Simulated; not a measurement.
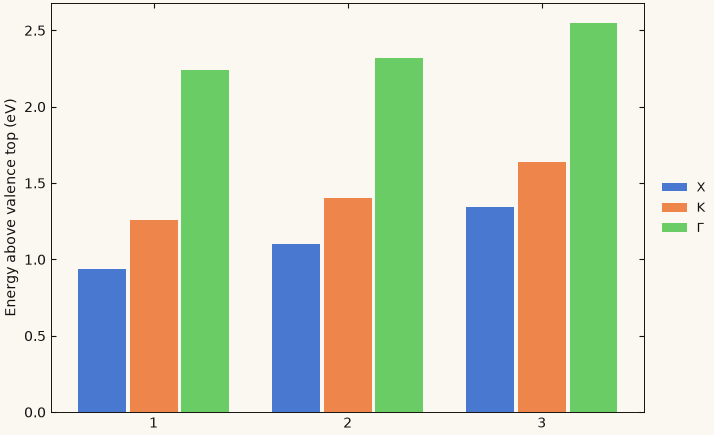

Lowest conduction level at each named k point, counted from the valence-band top at Γ, by several methods on one cell of K$_{2}$PtBr$_{6}$, space group Fm-3m, 9 atoms in the primitive cell, relaxed with r2SCAN; cubic a = 10.380 Å. All runs are without spin-orbit coupling and carry no moments.

### Which column is which method? They are r2SCAN, PBE and LDA.

1 is LDA; 2 is PBE; 3 is r2SCAN.

```
method  program  X (eV)  K (eV)  Γ (eV)
   LDA  unnamed    0.94    1.26    2.24
   PBE  unnamed    1.10    1.40    2.32
r2SCAN  unnamed    1.34    1.64    2.55
```

### Does r2SCAN shift these levels rigidly from PBE?

The shifts are +0.24 eV at X, +0.24 eV at K and +0.23 eV at Γ, and at points that aren't plotted +0.23 eV (L) and +0.24 eV (W): over the named points that both runs hold, a spread of 0.01 eV on a mean of 0.24 eV, so one shift describes them well.

Settings. LDA: built-in PAW set, 4×4×4 k mesh, 420 eV cutoff, fixed occupations. PBE: built-in PAW set, 4×4×4 k mesh, 420 eV cutoff, Fermi-Dirac smearing of 0.02 eV. r2SCAN: built-in PAW set, 4×4×4 k mesh, 500 eV cutoff, fixed occupations.

Spin-orbit coupling is left out, which matters for Pt and Br. LDA, GGA and most meta-GGA functionals understate gaps. The cell was built by a generator and needn't be a form met in nature. LDA and r2SCAN: the PAW data sets were made with another functional.

Wall time of the runs with 9 atoms in the input: LDA single point, 14 s; PBE band structure, 31 s; r2SCAN single point, 40 s. They ran on 4 threads of Intel Xeon at 2.5 GHz (Skylake/Cascade Lake). Launch command: `dft run input.yaml --threads 4 --pin off --max-ram 7372MiB --backend cpu --events-out ev --progress --plain --runs-dir out`. This isn't a like-for-like benchmark. The hosts were shared, and the program was a development build.
